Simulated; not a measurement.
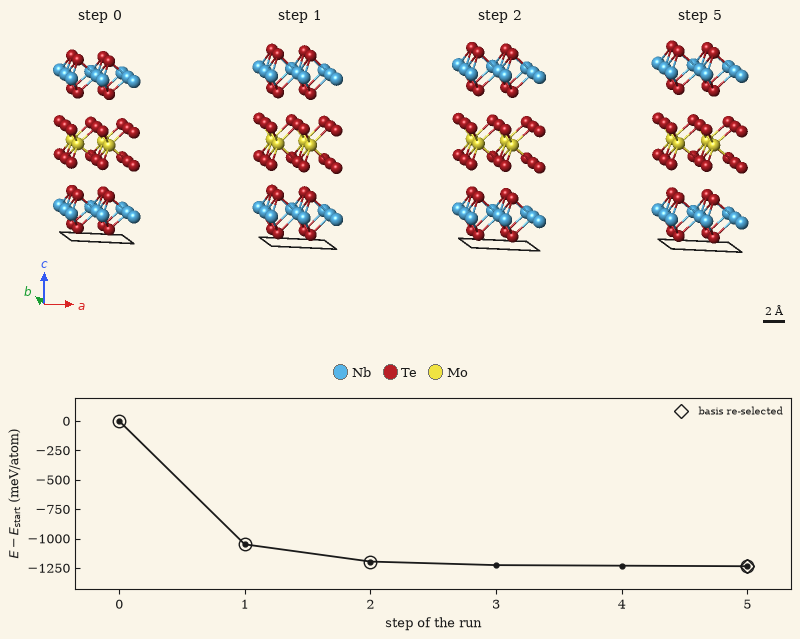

Frames of a relaxation of crystalline Nb$_{2}$Te$_{6}$Mo (a generated structure, set up in P-6m2) (coarse preliminary run), marked on the history of the run. The picture is a ball-and-stick view of the 2 × 2 repeat of the cell, outlined in the plane, without the vacuum, seen slightly off an axis.

Method: DFT PBE, scalar-relativistic, plane waves, PAW. Set-up: plane-wave cutoff 420 eV; k-point mesh 6 × 6 × 1; occupations gaussian; smearing width 0.1 eV; no spin polarisation; cell and atoms relaxed; force threshold 0.04 eV/Å; at most 70 steps.

**Describe the path.**

The largest moves, 0.81 Å, are those of Te atoms. Largest moves by element: Te 0.81 Å, Nb 0.55 Å. Mo stays in place. In the plane the drawn cell goes a 6.453 → 7.269 Å (+12.6 %), b 6.453 → 7.269 Å (+12.6 %). Some distances before and after: Te–Te 3.242 → 3.724 Å, Nb–Nb 3.227 → 3.634 Å, Te–Te 3.227 → 3.634 Å, Nb–Te 2.469 → 2.813 Å. The space group stays P-6m2 (No. 187). Over 4 accepted moves (5 points after the start) the energy falls by 1235 meV per atom. The largest force component goes from 8.8 to 0.037 eV/Å. The SCF was repeated once at an unchanged geometry on a basis and grid sized afresh for the cell, which shifted the energy by 4.7 meV per atom at most. From step 0 to 1: Te atoms move most (0.54 Å), energy −1049 meV per atom. From step 1 to 2: Nb and Te atoms move most (0.19 Å), energy −146 meV per atom. From step 2 to 5: Nb and Te atoms move most (0.12 Å), energy −39.7 meV per atom.

Limits of the set-up: layers or molecules are held without a dispersion correction, so any spacing between them is unreliable.

The PBE cell relaxation behind this (9 atoms in its input) took 51 s of wall time on one thread of AMD EPYC 9R45 (Zen 5), with a peak memory of 0.66 GiB. Launch command: `dft run input.yaml --threads 1 --pin off --max-ram 2560MiB --backend cpu --events-out ev --progress --plain --runs-dir out`. The host was shared, and the program was a development build.
